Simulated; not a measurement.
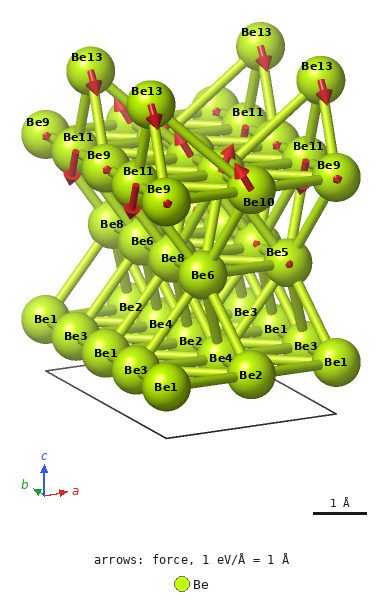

Starting geometry of a slab of composition Be with the computed forces as red arrows. Style: ball-and-stick. Shown: the 1 × 2 repeat of the cell, outlined in the plane, without the vacuum, slightly off an axis.

It is Be on Be(0001), set down by a guess. The run was meant to prepare an end point of a later path (adatom hop) calculation, from a guessed geometry; whether the relaxed structure still is that end point isn't judged here. 4 atoms are held fixed.

Computed with DFT PBE, scalar-relativistic, plane waves, PAW. Set-up: plane-wave cutoff 420 eV; k-point mesh 4 × 4 × 1; occupations gaussian; smearing width 0.15 eV; no spin polarisation; atoms relaxed in a fixed cell; force threshold 0.03 eV/Å; at most 60 steps.

Q: What follows when this structure is relaxed?

A: It isn't relaxed: the largest force vector, on a Be atom, is 0.86 eV/Å. The final displacements follow the starting forces only in part (cosine between the two patterns 0.34). The largest move is that of a Be atom, 0.70 Å at 70° to the normal (−c side). The cell doesn't change. Among the contacts that change: Be–Be 2.593 → 2.034 Å, Be–Be 2.638 → 2.917 Å, Be–Be 2.229 → 2.458 Å, Be–Be 2.129 → 2.040 Å. Bond angles that change, for instance: Be–Be–Be 180.0° → 164.0°, Be–Be–Be 67.7° → 69.9°, Be–Be–Be 60.0° → 57.9°. After 6 geometry steps the energy has fallen by 0.311 eV per cell of the calculation. The largest force component left free by the constraints goes from 0.74 to 0.027 eV/Å. The run took 30 s on 1 thread of Intel(R) Xeon(R) Platinum 8375C CPU @ 2.90GHz (Ice Lake), on a shared host, peak memory 0.46 GiB.

Limits of the set-up: the periodic images lie only 4.6 Å apart, so the values are limited by the cell's size.
